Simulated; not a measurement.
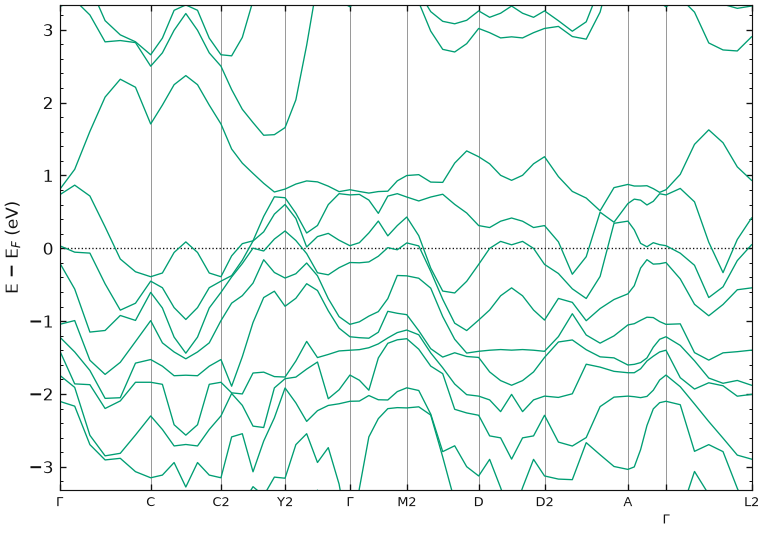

Band structure. Energies are counted from the Fermi level. The path runs straight from each named point to the next. The path has few k points, so lines between them are rough.

The input:

```
crystal:
  lattice:
    - [0.0, 3.18454, 0.0]
    - [4.374882, -1.59227, 0.0]
    - [-0.724309, 1.59227, -6.491954]
  atoms:
    - { symbol: Mo, position: [0.8452, 0.3922, 0.7018] }
    - { symbol: Mo, position: [0.1548, 0.6078, 0.2982] }
    - { symbol: Ge, position: [0.1665, 0.2568, 0.9688] }
    - { symbol: Ge, position: [0.8785, 0.7432, 0.0312] }
    - { symbol: Ge, position: [0.5933, 0.8021, 0.6067] }
    - { symbol: Ge, position: [0.3979, 0.1979, 0.3933] }
  symmetry: { tolerance: 0.0003 }
kpoints:
  mp_grid: { grid: [6, 6, 6], shift: [0, 0, 0] }
  band_path:
    path:
      - [0.0, 0.0, 0.0]
      - [0.58717559, -0.29358779, 0.29358779]
      - [0.41282441, -0.70641221, 0.70641221]
      - [0.0, -0.5, 0.5]
      - [0.0, 0.0, 0.0]
      - [0.0, -0.5, 0.0]
      - [0.46302136, -0.73151068, 0.23151068]
      - [0.53697864, -0.26848932, -0.23151068]
      - [0.0, 0.0, -0.5]
      - [0.0, 0.0, 0.0]
      - [0.5, -0.5, 0.0]
    npoints: 6
magnetization:
  spin_polarized: false
scf:
  occupations: { method: methfessel_paxton, width: 0.1824 }
  lower_state_search: "off"
  max_iter: 200
hamiltonian:
  pseudopotentials: { kind: paw }
  xc: r2scan
basis:
  ecutwfc: 500
  fft_grid_basis: typed
output:
  forces: true
  stress: true
  eigenvalues: true
  bader: true
  populations: true
  elf: true
  write_potential: true
  volumetric_format: npy
  dos:
    e_range: [-12, 8]
    de: 0.05
    projected: { site_lists: { Ge: [Ge], Mo: [Mo] } }
checkpoint:
  read: saved_state
```

> Does this material conduct, going by its bands?

A metal: bands cross the Fermi level along this path.

> By band count a gap could open at this filling. What closes it?

The last band that the electron count would fill rises to 0.60 eV above the Fermi level at Y2, leaving holes there, and the next band dips to 0.39 eV below it at C, holding electrons: an overlap of 0.99 eV.

> Which levels at Y2 lie nearest to the Fermi level?

At Y2 the nearest levels lie 0.41 eV below and 0.24 eV above the Fermi level.

The structure was built from a prototype or by substitution, so it need not be a known phase. The atoms aren't at rest in this cell (largest force 2.0 eV/Å), so the relaxed material can differ. The cell is at 24 GPa in this functional.

Timing: the run behind this (6 atoms in its input) took 79 s (wall time) on one thread (processor not recorded). The program was a development build.
